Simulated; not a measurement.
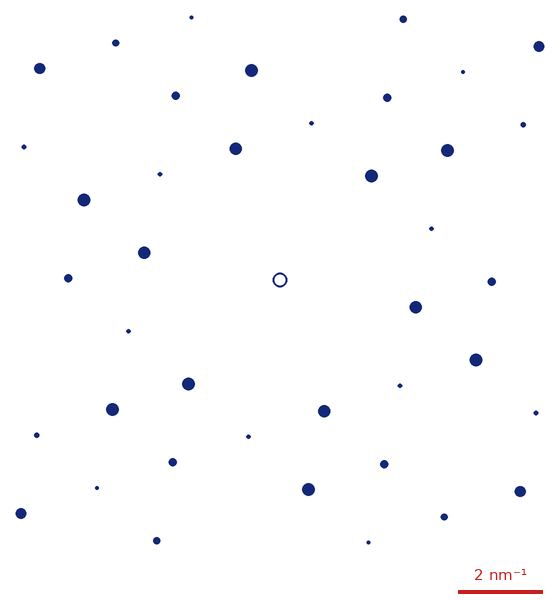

Kinematic zone-axis pattern, calculated for 300 keV electrons with B = 1 Å².

Phase: Ag, space group Ia-3 (No. 206), a = 7.38 Å. Structure: coordinates from a relaxation with DFT PBE, scalar-relativistic, plane waves, PAW; the starting structure was generated, so it need not be a known form of this composition.

```
Ag
1.0
     7.37926    0.00000    0.00000
     0.00000    7.37926    0.00000
     0.00000    0.00000    7.37926
Ag
16
Direct
  0.10807 0.10807 0.10807
  0.89193 0.39193 0.10807
  0.10807 0.89193 0.39193
  0.39193 0.10807 0.89193
  0.39193 0.39193 0.39193
  0.10807 0.60807 0.89193
  0.89193 0.10807 0.60807
  0.60807 0.89193 0.10807
  0.60807 0.60807 0.60807
  0.39193 0.89193 0.60807
  0.60807 0.39193 0.89193
  0.89193 0.60807 0.39193
  0.89193 0.89193 0.89193
  0.60807 0.10807 0.39193
  0.39193 0.60807 0.10807
  0.10807 0.39193 0.60807
```

**Determine the zone axis from the geometry of the pattern.**

The spots form a hexagonal net with both shortest vectors at d = 5.22 Å, 60.0° apart. They index as 1 -1 0 (itself extinct) and 1 0 -1 (itself extinct), so the zone axis is [111] (or an equivalent direction of <111>).

**Which reflections of this zone are missing, and why?**

A glide plane extinguishes reflections such as 0 1 -1, 1 -1 0, 1 0 -1. In a thicker crystal double diffraction can put intensity into those places emptied by glide planes or screw axes that lie on the net of the visible spots, but never into those emptied by centring.

**List the strongest reflections.**

Strongest reflections with d > 1.60 Å, one of each family (|F|² from tabulated Gaussian fits of the electron scattering factors, times a small damping for the curvature of the Ewald sphere):

```tsv
hkl	d (Å)	I (strongest = 100)
3 -2 -1	1.972	100
2 -1 -1	3.013	92
3 -1 -2	1.972	16
2 0 -2	2.609	1
```

Cost: the PBE cell relaxation behind this (8 atoms in its input) took 65 s on one thread (processor not recorded). The program was a development build.
